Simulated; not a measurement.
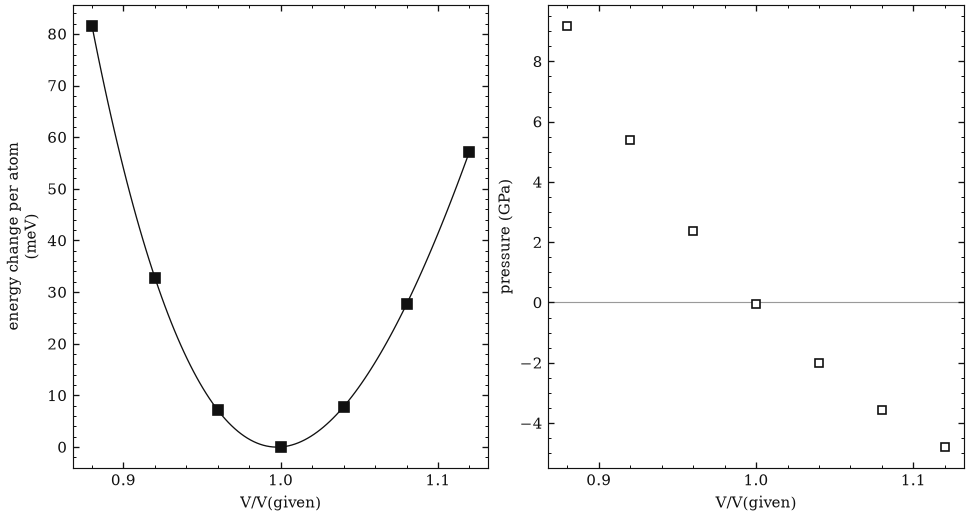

Caption: Energy change per atom and pressure against V/V(given) for Sb, space group Im-3m (No. 229).

V(given) is 27.87 Å³/atom.

A third-order Birch–Murnaghan fit gives V0 = 27.81 Å³/atom, B0 = 54 GPa and B′ = 4.4. The energy change per atom is 81.56 meV at V/V(given) 0.88 and 57.18 meV at 1.12; the lowest computed point is at V/V(given) 1.00 (0.00 meV), in a single well. The pressure falls from 9.18 GPa at V/V(given) 0.88 to −4.80 GPa at 1.12, and changes sign near 1.00.

Method: plane-wave DFT, scalar-relativistic PAW made under PBE with cores redone for the functional, no dispersion; the given relaxed cell is scaled uniformly, energy at zero smearing counts from the unscaled cell, pressure at the given Fermi-Dirac smearing is positive in compression. Level: RPBE, no spin polarisation.

```csv
setting,value
wave cutoff,420 eV
smearing width,0.1 eV
k mesh,13×13×13
```

Cell as given: a = 3.308 Å, b = 3.308 Å, c = 3.308 Å, α = 109.47°, β = 109.47°, γ = 109.47°; 1 atom.

Time and hardware: 7 timed runs behind this (RPBE equation of state) needed 0.92 to 1.2 s of wall time each (median 0.96 s), on 2 threads of Arm Neoverse V1. The hosts were shared with other jobs. The program was a development build.
